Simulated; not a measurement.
# AgF: what the fields show

The calculation's input:

```
crystal:
  lattice:
    - [3.2295672805, 0.0, 0.0]
    - [-1.6147836403, 2.7968873082, 0.0]
    - [0.0, 0.0, 3.3498034709]
  atoms:
    - { symbol: Ag, position: [0.3333333333, 0.6666666667, 0.0] }
    - { symbol: F, position: [0.6666666667, 0.3333333333, 0.5] }
basis:
  ecutwfc: 420
kpoints:
  mp_grid: { grid: [18, 18, 16] }
hamiltonian:
  xc: pbe
scf:
  occupations: { method: gaussian, width: 0.1 }
output:
  forces: true
  stress: true
  eigenvalues: true
  write_density: true
  write_potential: true
  elf: true
  volumetric_format: npy
relax:
  adjacent_minimum: "off"
  f_tol: 0.01
  max_steps: 80
  cell: { stress_tol: 0.05 }
```

Command:

```sh
dft run input.yaml --threads 1 --pin off --max-ram 2048MiB --backend cpu --events-out ev --progress --plain --runs-dir out
```

Below, planes, directions and counts refer to the conventional cell (a = 3.25 Å, b = 3.25 Å, c = 3.33 Å, α = 90.00°, β = 90.00°, γ = 120.00°).

The fields are those of the relaxed geometry.

Space group P-6m2; a structure generated by program, which may or may not match a known phase.

Computed with an electronic-structure code, DFT PBE, scalar-relativistic, plane waves, PAW.

Core electrons are frozen (PAW), and the valence fields are smoothed inside the atomic spheres.

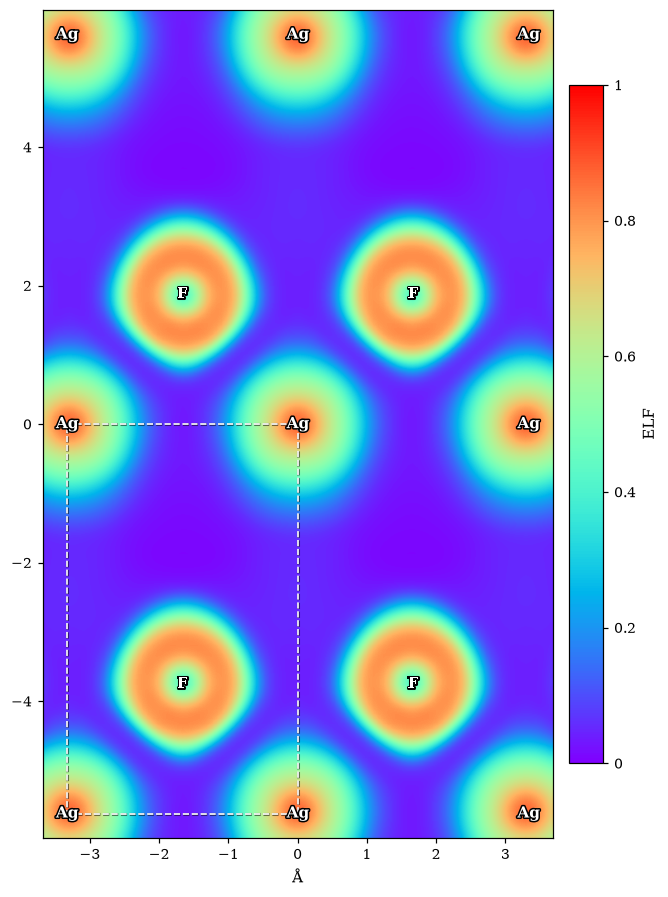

Figure 1. Electron localisation function on the (110) plane of the conventional cell.

Describe what can be read from this map.

Atoms in the plane: Ag and F.
Ag–F (2.51 Å): the ELF is about 0.05 at the midpoint: no localised pair shows between them.
The features right at Ag lie inside the PAW spheres, where the map follows smoothed inner orbitals and isn't to be read closely.

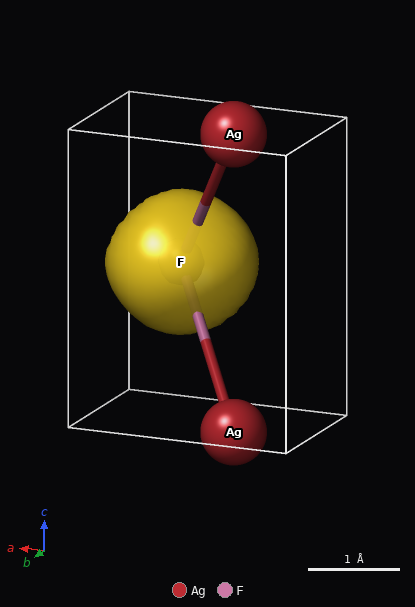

Figure 2. Isosurface of the ELF at 0.65 (yellow), seen at an oblique angle. Only the valence region is drawn (cores and ρ < 0.01 e/Å³ removed). Sticks mark near contacts.

Where are the electrons localised?

The ELF exceeds this value in one region wrapped around F (its valence shell), counted in one cell of 2 atoms. Regions shared between cells count once.

Does the calculation make it a metal, or give it a gap?

It has no gap at the Fermi level in this calculation.

Run time: the PBE cell relaxation behind this (2 atoms in its input) needed 75 s (wall time) on one thread of Arm Neoverse V2, with a peak memory of 0.47 GiB. The host was shared, and the program was a development build.
